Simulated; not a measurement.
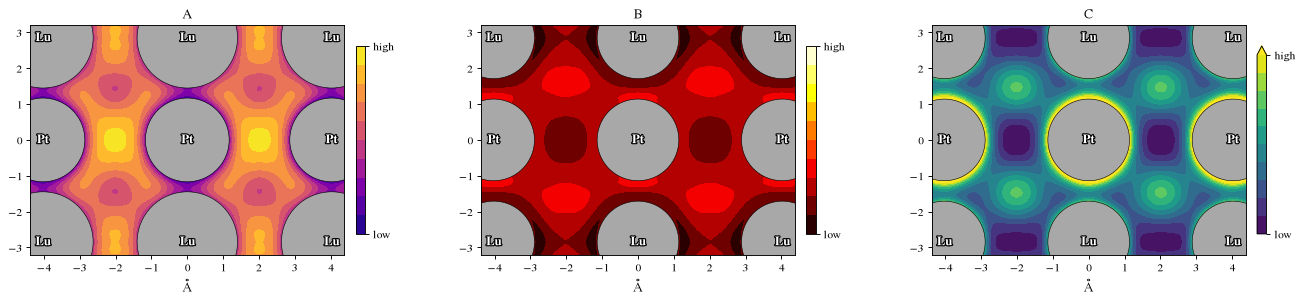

LuPt3: 3 fields on the (110) plane of the conventional cell, with unlabelled colour scales. Grey discs cover the atomic cores.

Space group Pm-3m; started from the AuCu3 prototype.

All numbers below come from DFT PBEsol, spin-orbit coupling, plane waves, PAW.

Question: Which field does each panel show? The fields are: electron localisation function, electrostatic potential energy of an electron and valence pseudo-density.

Answer: Panel A: electrostatic potential energy of an electron (low next to the atoms, rising into the space between them). Panel B: electron localisation function. Panel C: valence pseudo-density. From the grid: Lu–Pt (2.85 Å): ρ is about 0.29 e/Å³ halfway; the ELF is about 0.20 at the midpoint (no localised pair shows between them).

Cost: the PBEsol single point with spin-orbit coupling behind this (4 atoms in its input) needed 9.6 s (wall time) on 8 threads of AMD EPYC 9R45 (Zen 5), with a peak memory of 1.4 GiB. The host was shared with other jobs. The program was a development build.
